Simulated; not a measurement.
# Two runs on TaN

System: TaN (2 atoms in the cell).
Method of the first run: DFT PBE, scalar-relativistic, plane waves, PAW, no spin polarisation.

The structure was made by a generator, so it may or may not be a known phase. Text and figures count atoms from 1; the logs count them from 0 in places.

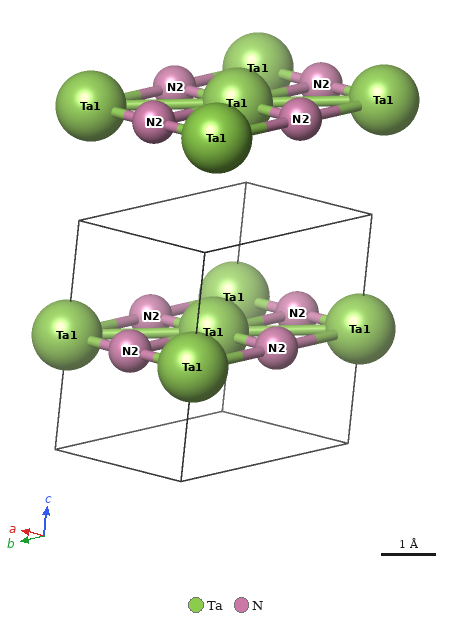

**Figure 1.** The input geometry (ball-and-stick view of the cell 2 times as large as that of the calculation, set on its symmetry axes, repeated 1 × 1 × 2, seen at an oblique angle; atoms are numbered from 1 in the order of the input). An atom can appear more than once, as a periodic image.

### Input, the first run
```yaml
crystal:
  lattice:
    - [1.7050397, -2.14251378, 0.0]
    - [1.7050397, 2.14251378, 0.0]
    - [-0.6473645, 0.0, 4.51169725]
  atoms:
    - { symbol: Ta, position: [0.0, 0.0, 0.5] }
    - { symbol: "N", position: [0.5, 0.5, 0.5] }
basis:
  ecutwfc: 420
kpoints:
  mp_grid: { grid: [6, 6, 4] }
hamiltonian:
  xc: pbe
scf:
  occupations: { method: gaussian, width: 0.1 }
  lower_state_search: "off"
output:
  forces: true
  stress: true
  eigenvalues: true
```

Command:
```bash
dft run input.yaml --threads 1 --pin off --max-ram 2560MiB --backend cpu --events-out ev --progress --plain --runs-dir out
```

Hardware: 1 thread of Arm Neoverse V1, 24 GiB of memory available, shared host.

### Output, shortened to warnings, some set-up lines, iterations and results (the first run)
```
Basis set: ecut = 420 eV, 667 PW (Γ), exchange–correlation on 40×40×64 points (8 copies of the dense FFT grid, shifted against one another)
Symmetry: 4 space group operations
k-points: 47 of 144
Initial density: superposition of atomic densities (neutral atoms: chi_scale 0, normalization atom), corrected by the library's trained network
[...]
SCF iter   1: F=—  HF=-10311.984989 eV  |F-HF|=—  |Δ(HF+E_count)|=         —  Δρ=1.19e-2  dr2=5.25e-2  ethr=1.77e-3  ⟨swp⟩=6.0  Hψ=3667  notcnv=0
SCF iter   2: F=—  HF=-10311.973564 eV  |F-HF|=—  |Δ(HF+E_count)|=   1.14e-2  Δρ=5.73e-3  dr2=8.86e-3  ethr=2.92e-4  ⟨swp⟩=2.2  Hψ=1361  notcnv=0  defer=1
SCF iter   3: F=—  HF=-10311.972688 eV  |F-HF|=—  |Δ(HF+E_count)|=   8.76e-4  Δρ=1.55e-3  dr2=1.11e-3  ethr=4.92e-5  ⟨swp⟩=2.0  Hψ=848  notcnv=0  defer=1
SCF iter   4: F=—  HF=-10311.972525 eV  |F-HF|=—  |Δ(HF+E_count)|=   1.63e-4  Δρ=4.43e-4  dr2=1.20e-4  ethr=6.19e-6  ⟨swp⟩=2.2  Hψ=801  notcnv=0  defer=1
SCF iter   5: F=—  HF=-10311.972504 eV  |F-HF|=—  |Δ(HF+E_count)|=   2.12e-5  Δρ=8.60e-5  dr2=2.58e-6  ethr=6.68e-7  ⟨swp⟩=2.6  Hψ=899  notcnv=0  defer=1
SCF iter   6: F=—  HF=-10311.972518 eV  |F-HF|=—  |Δ(HF+E_count)|=   1.37e-5  Δρ=1.31e-5  dr2=6.87e-8  ethr=5.56e-10  ⟨swp⟩=4.9  Hψ=3211  notcnv=0
SCF iter   7: F=-10311.972518 eV  HF=-10311.972518 eV  |F-HF|=1.22e-9  |Δ(HF+E_count)|=   9.41e-8  Δρ=2.50e-6  dr2=1.75e-9  ethr=3.82e-10  ⟨swp⟩=3.0  Hψ=2294  notcnv=0
SCF 1 converged in 7 iterations: F = -10311.972518 eV  dr2 = 1.75e-9
SCF converged after 7 iterations
Free energy (F): -10311.972518 eV
Harris-Foulkes:  -10311.972518 eV  (|F-HF|=1.22e-9)
Internal energy: -10311.966418 eV  (E = F + TS)
E sigma→0 (E₀):  -10311.969468 eV
Entropy (-TS):   -0.006100 eV (-3.050 meV/atom)
Fermi energy:    12.068951 eV
--- Per-component energies (eV) ---
  E_band       = -206.214208
  E_kinetic    = 519.823292
  E_local      = -1703.746740  (includes V_loc(G=0)·N_el)
  E_nonlocal   = 67.733177
  E_hartree    = 666.647631
  E_xc         = -282.345704
  E_vxc        = -285.213816  (∫ρ·V_xc dr)
  E_paw        = -8528.932319  (= ΣΔE_a)
  E_vpaw       = -138.105148  (= ΣTr[D̂ρ^β])
  E_aug_tail   = 0.000227  (compensation charges beyond the density's cutoff)
  E_ewald      = -1051.145983
  E_smearing   = -0.006100  (= −TS)
  E_closure    = 0.000000  (closes the sum)
  Σ components = -10311.972518   (vs F -10311.972518, Δ=0.00e0)
--- Forces (eV/Å), atoms counted from 1 ---
  atom   1  Ta     0.00000000     0.00000000     0.00000000
  atom   2  N      0.00000000     0.00000000    -0.00000000
  max |Σ_I F_I| component: 4.97e-29 eV/Å
--- Stress (GPa, compression-positive) ---
      279.664485       0.000000       1.288317
        0.000000      12.007556      -0.000000
        1.288316      -0.000000      -5.482386
  P = ⅓ Tr σ = 95.3966 GPa (953.966 kbar)
```

For the second run the input was changed thus:
```diff
-    - { symbol: Ta, position: [0.0, 0.0, 0.5] }
+    - { symbol: Ta, position: [0.0, 0.0, 0.5], spin: 1.0 }
+  populations: true
+magnetization:
+  spin_polarized: true
```

Predict how the results change.

The energy is the same within 0.01 meV per atom. With spin allowed, the absolute moment of the cell comes to 0.00 μB. The SCF takes 16 iterations against 7. The two runs start from different initial densities, which also moves the count.

### Output, shortened to warnings, some set-up lines, iterations and results (the second run)
```
WARN: the starting moments were not kept: the SCF closed with an absolute magnetisation of 7.9e-6 μB, where they sum to 1 μB in size (1 site). That is at most 0.1 of that sum. Measured as dr2_m measures the in/out step, that magnetisation stands 1.1e-11 eV from none, at or under the dr2_threshold of 1.0e-7 eV: it is no larger than a step whose dr2_m would equal this threshold. The system may hold …
Basis set: ecut = 420 eV, 667 PW (Γ), exchange–correlation on 40×40×64 points (8 copies of the dense FFT grid, shifted against one another)
Symmetry: 4 space group operations
k-points: 47 of 144
Initial density: superposition of atomic densities (chi_scale 0.1, normalization cell, long waves kept (reshape's long-wave potential 0.01 eV rms))
[...]
SCF iter   1: F=—  HF=-10313.555339 eV  |F-HF|=—  |Δ(HF+E_count)|=         —  Δρ=7.36e-2 (↑6.60e-2 ↓7.36e-2)  dr2=5.84e0  dr2_m=2.80e-1  M=0.248 μB ∫|m|=0.290 μB  β_m=0.30  …
SCF iter   2: F=—  HF=-10312.530451 eV  |F-HF|=—  |Δ(HF+E_count)|=    1.02e0  Δρ=4.64e-2 (↑3.73e-2 ↓4.64e-2)  dr2=2.22e0  dr2_m=1.46e-1  M=0.208 μB ∫|m|=0.242 μB  β_m=0.30  …
SCF iter   3: F=—  HF=-10311.971341 eV  |F-HF|=—  |Δ(HF+E_count)|=   5.59e-1  Δρ=2.40e-2 (↑1.84e-2 ↓2.40e-2)  dr2=1.64e-1  dr2_m=7.23e-2  M=0.211 μB ∫|m|=0.227 μB  β_m=0.30  …
SCF iter   4: F=—  HF=-10311.963839 eV  |F-HF|=—  |Δ(HF+E_count)|=   7.50e-3  Δρ=1.47e-2 (↑1.47e-2 ↓1.42e-2)  dr2=6.59e-2  dr2_m=4.58e-2  M=0.131 μB ∫|m|=0.159 μB  β_m=0.30  …
SCF iter   5: F=—  HF=-10311.973855 eV  |F-HF|=—  |Δ(HF+E_count)|=   1.00e-2  Δρ=1.18e-2 (↑1.16e-2 ↓1.18e-2)  dr2=7.61e-2  dr2_m=2.26e-2  M=0.137 μB ∫|m|=0.158 μB  β_m=0.30  …
[... 7 lines ...]
SCF iter  13: F=—  HF=-10311.972516 eV  |F-HF|=—  |Δ(HF+E_count)|=   1.41e-5  Δρ=3.80e-5 (↑3.80e-5 ↓3.42e-5)  dr2=6.23e-8  dr2_m=3.82e-7  M=0.002 μB ∫|m|=0.002 μB  β_m=0.89  …
SCF iter  14: F=-10311.972518 eV  HF=-10311.972518 eV  |F-HF|=1.07e-8  |Δ(HF+E_count)|=   2.09e-6  Δρ=9.45e-6 (↑3.00e-6 ↓9.45e-6)  dr2=2.20e-8  dr2_m=9.72e-9  M=-0.000 μB …
SCF iter  15: F=-10311.972518 eV  HF=-10311.972518 eV  |F-HF|=1.22e-10  |Δ(HF+E_count)|=   7.68e-9  Δρ=1.27e-6 (↑8.91e-7 ↓1.27e-6)  dr2=1.67e-10  dr2_m=3.23e-10  M=-0.000 μB …
SCF iter  16: F=-10311.972518 eV  HF=-10311.972518 eV  |F-HF|=2.36e-11  |Δ(HF+E_count)|=  3.06e-10  Δρ=2.76e-7 (↑2.76e-7 ↓2.24e-7)  dr2=4.57e-11  dr2_m=9.88e-12  M=0.000 μB …
SCF 1 converged in 16 iterations: F = -10311.972518 eV  dr2 = 4.57e-11
SCF converged after 16 iterations
Magnetization: 0.0000 μB (9.0000 up, 9.0000 down)
Absolute magnetization: 0.0000 μB (∫|ρ↑−ρ↓|, with the PAW one-centre terms)
Spin contamination: 0.0000 ħ² per cell (⟨S²⟩ above its minimum at these occupations)
Per-site moments (μB) at R_I (Å): [(1.1746512122332905e-6, 0.70332887625), (3.9488673867986e-7, 0.70332887625)]
Free energy (F): -10311.972518 eV
Harris-Foulkes:  -10311.972518 eV  (|F-HF|=2.36e-11)
Internal energy: -10311.966417 eV  (E = F + TS)
E sigma→0 (E₀):  -10311.969467 eV
Entropy (-TS):   -0.006100 eV (-3.050 meV/atom)
Fermi energy:    12.068944 eV
--- Per-component energies (eV) ---
  E_band       = -206.214147
  E_kinetic    = 519.823104
  E_local      = -1703.746062  (includes V_loc(G=0)·N_el)
  E_nonlocal   = 67.733100
  E_hartree    = 666.647153
  E_xc         = -282.345670
  E_vxc        = -285.213773  (∫ρ·V_xc dr)
  E_paw        = -8528.932286  (= ΣΔE_a)
  E_vpaw       = -138.105132  (= ΣTr[D̂ρ^β])
  E_aug_tail   = 0.000227  (compensation charges beyond the density's cutoff)
  E_ewald      = -1051.145983
  E_smearing   = -0.006100  (= −TS)
  E_closure    = 0.000000  (closes the sum)
  Σ components = -10311.972518   (vs F -10311.972518, Δ=0.00e0)
--- Forces (eV/Å), atoms counted from 1 ---
  atom   1  Ta     0.00000000     0.00000000     0.00000000
  atom   2  N      0.00000000     0.00000000    -0.00000000
  max |Σ_I F_I| component: 4.65e-29 eV/Å
--- Stress (GPa, compression-positive) ---
      279.664637       0.000000       1.288319
        0.000000      12.007716      -0.000000
        1.288319      -0.000000      -5.482401
  P = ⅓ Tr σ = 95.3967 GPa (953.967 kbar)
--- Löwdin populations: 2 sites ---
  site symbol       q [e]    m [muB]
     0     Ta     12.3702     0.0000
     1      N      5.5569     0.0000
  spilling = 0.004051 (of n_electrons = 18.000000)
```

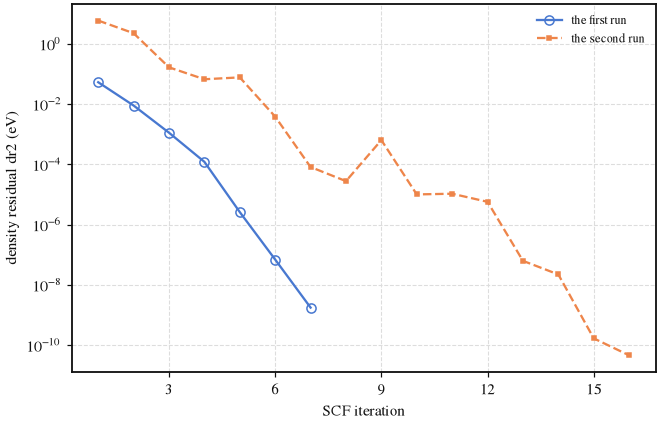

**Figure 2.** Convergence of the two runs: density residual dr2 against the SCF iteration. The first run takes 7 iterations in all, and the second run takes 16.

### The two runs side by side

```tsv
quantity	the first run	the second run
outcome	converged	converged
free energy per atom (eV)	−5155.9863	−5155.9863
energy per atom, smearing taken to zero (eV)	−5155.9847	−5155.9847
gap on the mesh (eV)	0.00	0.00
pressure (GPa)	95.40	95.40
largest force (eV/Å)	0.000	0.000
SCF iterations	7	16
irreducible k-points	47	47
plane waves at Γ	667	667
net moment of the cell (μB)	–	0.00
absolute moment of the cell (μB)	–	0.00
wall time (shared host)	1.6 s	5.9 s
```

For both runs: Spin–orbit coupling is left out, which matters for Ta. For the second run: Warnings: starting moments were lost or changed.
